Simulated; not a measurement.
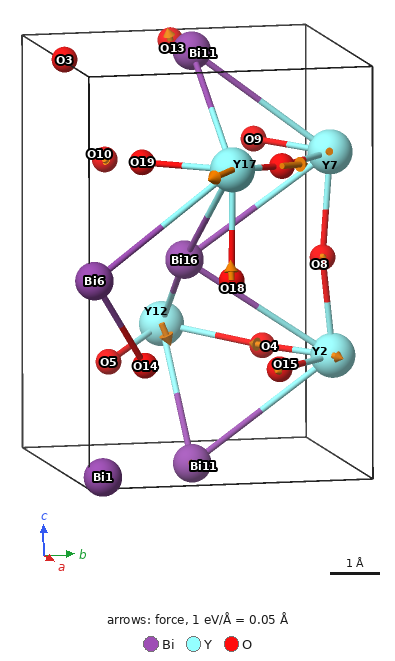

Starting geometry of crystalline YBiO3 (built on the cubic perovskite type) with the computed forces as orange arrows. A ball-and-stick model of the cell of the calculation, seen slightly off an axis.

Case: shaken.

Theory: DFT, PBEsol, plane waves, PAW.

The input:
```yaml
crystal:
  lattice:
    - [4.3056213598, 4.3752884983, -0.0165830272]
    - [-4.1923811953, 4.2620483338, 0.0194149502]
    - [-0.0359979774, 0.002831923, 8.5910730669]
  atoms:
    - { symbol: Bi, position: [-0.0139916354, 0.0510567907, 0.0266735043] }
    - { symbol: "Y", position: [0.5065387452, -0.0245788957, 0.250116922] }
    - { symbol: O, position: [0.502968333, 0.0311713353, -0.0091520257] }
    - { symbol: O, position: [0.2722552589, 0.7818449053, 0.2557786812] }
    - { symbol: O, position: [0.2616602866, 0.241877527, 0.228557329] }
    - { symbol: Bi, position: [-0.0077114114, 0.0203214069, 0.5038054058] }
    - { symbol: "Y", position: [0.5309686295, -0.0393751033, 0.7463515514] }
    - { symbol: O, position: [0.5371628615, -0.0676727121, 0.4920375342] }
    - { symbol: O, position: [0.2186351388, 0.7643986102, 0.7515978868] }
    - { symbol: O, position: [0.2936692553, 0.2220231661, 0.7225354757] }
    - { symbol: Bi, position: [0.4990121663, 0.4807707897, 0.0004780957] }
    - { symbol: "Y", position: [0.0480746333, 0.4793543714, 0.2932224058] }
    - { symbol: O, position: [0.0349556089, 0.5150087899, -0.0219305539] }
    - { symbol: O, position: [0.7787692711, 0.2488965842, 0.2713019099] }
    - { symbol: O, position: [0.7409834965, 0.7321777088, 0.2463103484] }
    - { symbol: Bi, position: [0.516410107, 0.4502865441, 0.4965973531] }
    - { symbol: "Y", position: [-0.0446895867, 0.5165655724, 0.7571255982] }
    - { symbol: O, position: [-0.0283354635, 0.5091176569, 0.4912084498] }
    - { symbol: O, position: [0.734951555, 0.2496374556, 0.7596885006] }
    - { symbol: O, position: [0.789213908, 0.7301456636, 0.744003879] }
kpoints:
  mp_grid: { grid: [4, 4, 2] }
hamiltonian:
  xc: pbesol
scf:
  occupations: { method: fermi_dirac, width: 0.05 }
relax:
  f_tol: 0.01
  cell: {}
  max_steps: 120
```

### Is this structure relaxed? If not, where do the atoms go?

It isn't relaxed: the largest force vector, on Y17, is 18.33 eV/Å. The final displacements have little in common with the starting forces (cosine between the two patterns 0.28). After 15 accepted moves (17 points after the start) the energy has fallen by 19.533 eV per cell of the calculation. Largest force component: 18 eV/Å at the start, 0.0076 eV/Å at the end. Pressure: 8.31 GPa at the start and −0.01 GPa at the end. The SCF was repeated twice at an unchanged geometry on a basis and grid sized afresh for the cell, which shifted the energy by 22.2 meV per cell of the calculation at most. The atom that moves furthest relative to the cell is O13 (0.96 Å roughly along [1 −3 1]). Largest moves by element: O 0.96 Å, Bi 0.67 Å, Y 0.40 Å. The volume changes by −2.9 %, with a 6.139 → 6.065 Å (−1.2 %), b 5.978 → 5.874 Å (−1.7 %), c unchanged at 8.591 Å, α 89.6° → 90.1°, β 90.3° → 90.9°, γ 89.1° → 89.5°. Near-neighbour distances that change, for instance: Bi1–O5 2.689 → 3.754 Å, Bi16–O20 3.197 → 2.180 Å, Y12–Bi16 3.358 → 4.209 Å, Bi6–O19 3.035 → 2.216 Å. Bond angles that change, for instance: Y2–O14–Y12 175.5° → 137.8°, Y7–O9–Y17 169.1° → 136.2°, Y7–O10–Y17 166.4° → 134.7°. The space group stays P1 (No. 1). Cost: 3.8 min on 1 × NVIDIA H100 80GB HBM3 with 2 threads of AMD EPYC 7R13 Processor (Zen 3), with other jobs on the host, peak memory 1.4 GiB.
